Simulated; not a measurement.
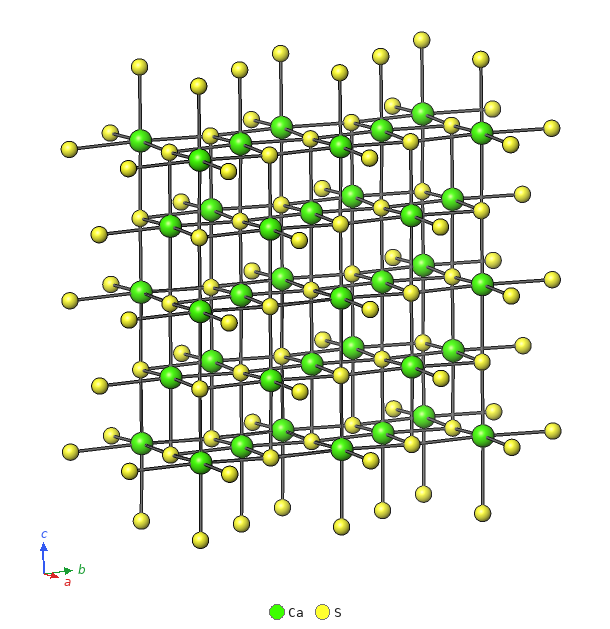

This ball-and-stick model is shown from a general direction. The solid box is one drawn cell (a repeat of the simulation cell), and 1×2×2 cells are shown. Some neighbours outside the box are added.

CaS, a = 5.69 Å, b = 5.82 Å, c = 5.78 Å, α = 88.12°, β = 90.59°, γ = 90.17°.

Level of theory and settings: DFT PBE, scalar-relativistic, plane waves, PAW, a plane-wave cutoff of 420 eV, k-points about 0.19 Å⁻¹ apart, Gaussian smearing of 0.05 eV, no spin polarisation.

### What does the calculation say: metal or gapped?

A semiconductor at this level, with a gap of 2.38 eV on the k-mesh (the true edges may lie between mesh points, so the gap can be somewhat smaller).

### Would the cell expand or shrink if it could?

The computed pressure is -1.3 GPa (stretched: it would shrink). The stress isn't hydrostatic: its largest component is 2.2 GPa in size.

The cell started as a structure type known for this compound. The cell was then strained or its atoms displaced on purpose. An electronic-structure calculation with the program was run on it.

Timing: the PBE single point behind this (2 atoms in its input) took 13 s of wall time on 2 threads of Arm Neoverse V1, with a peak memory of 0.6 GiB. Command: `dft run input.yaml --threads 2 --pin off --max-ram 2662MiB --backend cpu --events-out ev --progress --plain --runs-dir out`. The host was shared with other jobs. The program was a development build.
